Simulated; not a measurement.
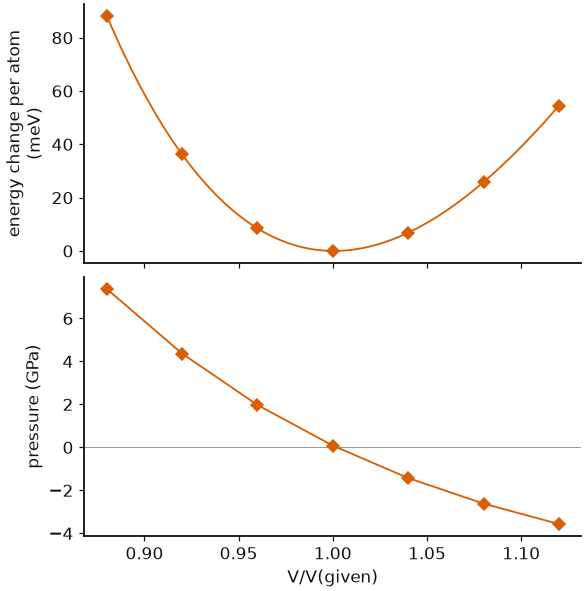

The plot gives the computed energy change per atom and pressure against V/V(given) for Bi, space group Pm-3m (No. 221).

Cell as given: a = 3.309 Å, b = 3.309 Å, c = 3.309 Å, α = 90.00°, β = 90.00°, γ = 90.00°; 1 atom.

How it was computed, with an electronic-structure code: plane-wave DFT, scalar-relativistic PAW made under PBE with cores redone for the functional, no dispersion; the given relaxed cell is scaled uniformly, energy at zero smearing counts from the unscaled cell, pressure at the given Fermi-Dirac smearing is positive in compression. Level: RPBE, no spin polarisation.

```json
{"setting": "wave cutoff", "value": "420 eV"}
{"setting": "smearing width", "value": "0.1 eV"}
{"setting": "k mesh", "value": "11×11×11"}
```

V(given) is 36.22 Å³/atom.

> Give the fitted equation-of-state parameters.

A third-order Birch–Murnaghan fit gives V0 = 36.25 Å³/atom, B0 = 42 GPa and B′ = 4.7.

> Read off the course of the pressure.

It falls from 7.37 GPa at V/V(given) 0.88 to −3.57 GPa at 1.12, and changes sign near 1.00.

Cost: 7 timed runs behind this (RPBE equation of state) took 0.65 to 0.98 s of wall time each (median 0.73 s), on 2 threads (processor not recorded). The program was a development build.
